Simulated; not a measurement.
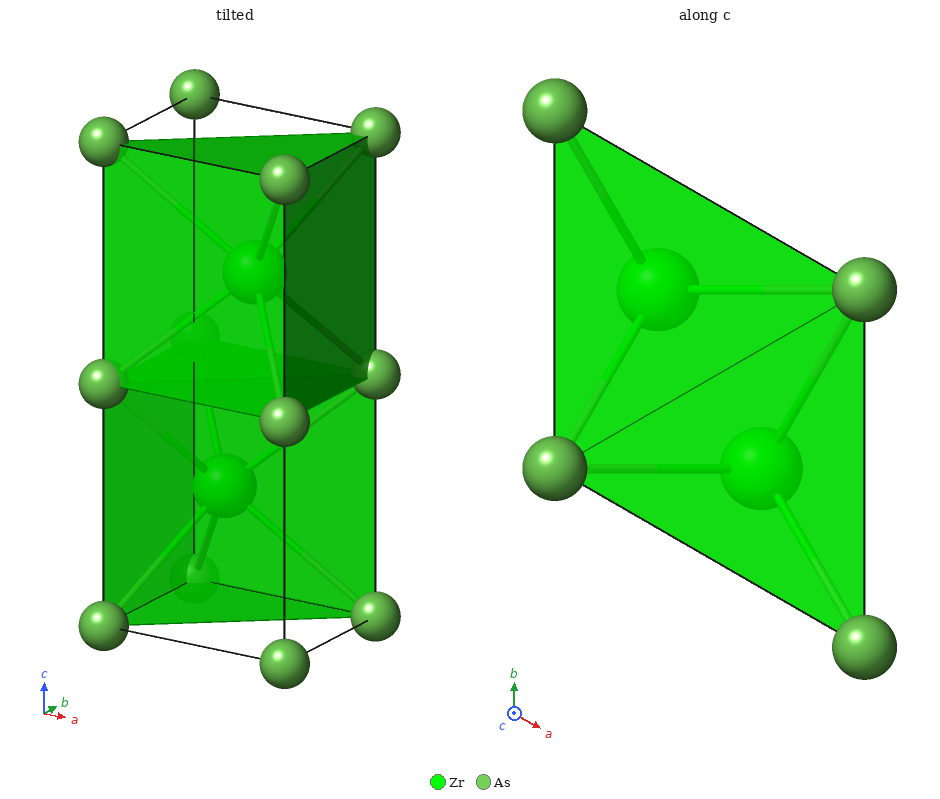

A polyhedral picture of a crystal structure, seen slightly off an axis and along the c axis. Lines trace the edges of the conventional unit cell.

ZrAs, anti-NiAs type, space group P6_3/mmc (No. 194), a = 3.765 Å, b = 3.765 Å, c = 6.696 Å, α = 90.00°, β = 90.00°, γ = 120.00°. The structure comes from a structure type filled with these elements by a generator (whether the compound takes this form wasn't checked). Earlier steps of the study, as a rule a relaxation of our own, may have changed the cell and positions, so they can lie some per cent off the listed ones. It was run through an electronic-structure code as a DFT input.

This one geometry was computed with an electronic-structure code (DFT, plane waves, PAW) at four levels of theory: PBEsol, r2SCAN, LDA and PBE with spin-orbit coupling.

Which level gives the highest pressure at this volume, and what does that say about its equilibrium volume?

Answer. Highest: PBE with spin-orbit coupling (0.0 GPa), which points to the largest equilibrium volume. Lowest, with the smallest volume: LDA (-6.8 GPa). Levels within 0.5 GPa of each other can't be told apart.

How does the band gap change with the level of theory?

Answer. All levels give a metal.

Collect the results in a table.

Answer.
| level | cutoff (eV) | k-mesh of the run's cell | gap (eV) | pressure (GPa) |
| --- | --- | --- | --- | --- |
| PBEsol | 420 | 10×10×6 | metal | -4.2 |
| r2SCAN | 500 | 10×10×6 | metal | -0.6 |
| LDA | 420 | 10×10×6 | metal | -6.8 |
| PBE with spin-orbit coupling | 420 | 10×10×6 | metal | 0.0 |

Gaps are taken on the k-mesh, the band path or extra points of each run.

Wall-clock times with 4 atoms in the input: PBEsol single point, 5.1 s; LDA single point, 5.2 s; r2SCAN single point, 13 s; PBE single point with spin-orbit coupling, 49 s. They ran on 2 threads of Arm Neoverse V2. Launch command: `dft run input.yaml --threads 2 --pin off --max-ram 2662MiB --backend cpu --events-out ev --progress --plain --runs-dir out`. This isn't a like-for-like benchmark. The hosts were shared with other jobs. The program was a development build.
